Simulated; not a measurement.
The calculation's input:

```
crystal:
  lattice:
    - [4.9871333733, -2.5039236027, -0.0021078262]
    - [4.9871333733, 2.5039236027, -0.0021078262]
    - [-0.1854132125, 0.0, 5.8956963565]
  atoms:
    - { symbol: Zr, position: [0.4572640071, 0.5427359929, 0.0] }
    - { symbol: Si, position: [0.5196215306, 0.9861049307, 0.6547608699] }
    - { symbol: Si, position: [0.0138950693, 0.4803784694, 0.3452391301] }
    - { symbol: O, position: [0.7919416057, 0.4311533578, 0.2025884385] }
    - { symbol: O, position: [0.306343915, 0.1539632941, 0.4309599769] }
    - { symbol: O, position: [0.5688466422, 0.2080583943, 0.7974115615] }
    - { symbol: O, position: [0.124798123, 0.6287370463, 0.1840156362] }
    - { symbol: O, position: [0.8460367059, 0.693656085, 0.5690400231] }
    - { symbol: O, position: [0.3712629537, 0.875201877, 0.8159843638] }
basis:
  ecutwfc: 420
kpoints:
  mp_grid: { grid: [6, 6, 4] }
  band_path:
    path:
      - [[0.0, 0.0, 0.0], [-0.31308427, 0.31308427, 0.0]]
      - [[-0.68691573, -0.31308427, 0.0], [-0.5, -0.5, 0.0], [0.0, 0.0, 0.0], [-0.5, -0.5, 0.5], [-0.69031387, -0.30968613, 0.5]]
      - [[-0.30968613, 0.30968613, 0.5], [0.0, 0.0, 0.5], [0.0, 0.0, 0.0]]
      - [[-0.5, 0.0, 0.5], [0.0, 0.0, 0.0], [-0.5, 0.0, 0.0]]
    npoints: 14
hamiltonian:
  xc: pbe
scf:
  occupations: { method: gaussian, width: 0.02 }
  n_extra_bands: 22
output:
  forces: true
  stress: true
  eigenvalues: true
  populations: true
  dos: { projected: true, de: 0.02, nscf_kmesh: { grid: [9, 9, 6] } }
  bader: true
  write_density: true
  write_potential: true
  elf: true
  volumetric_format: npy
```

Run with:

```sh
dft run input.yaml --threads 1 --pin off --max-ram 2560MiB --backend cpu --events-out ev --progress --plain --runs-dir out
```

Below, planes, directions and counts refer to the conventional cell (a = 9.97 Å, b = 5.01 Å, c = 5.90 Å, α = 90.00°, β = 91.83°, γ = 90.00°).

Space group C2; a structure generated by program, which may or may not match a known phase.

Method: DFT PBE, scalar-relativistic, plane waves, PAW.

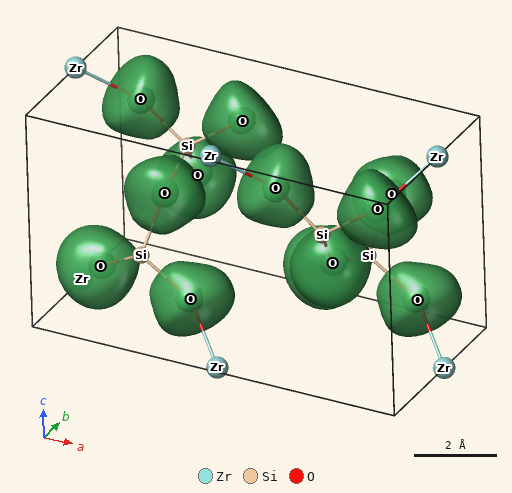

ZrSi₂O₆. Isosurface of the electron localisation function at 0.65 (green), seen at an oblique angle. Only the valence region is drawn (cores and ρ < 0.01 e/Å³ removed). Sticks mark near contacts.

Identify the bonds, lone pairs and shells in this picture.

Answer. At this value the surface marks out twelve regions on O in which the atom's valence shell and bonds are merged, counted in one cell of 18 atoms. Regions shared between cells count once.

Values along some short contacts:
Si–O (1.63 Å): the ELF peaks at about 0.85 between the atoms (a short, strongly polar bond). Zr–O (1.96 Å): the ELF peaks at about 0.80 in the valence shell of O, 0.6 Å from its nucleus, and drops to about 0.25 between the two atoms; no shared electron pair shows on this line.

Does the calculation give a band gap?

Answer. It is gapped, with a Kohn–Sham gap of 5.2 eV on the k-point mesh, an upper bound to the gap of this method.

The PBE single point behind this (9 atoms in its input) needed 6.1 min (wall time) on one thread of AMD EPYC (Zen 3), with a peak memory of 0.83 GiB. The host was shared, and the program was a development build.
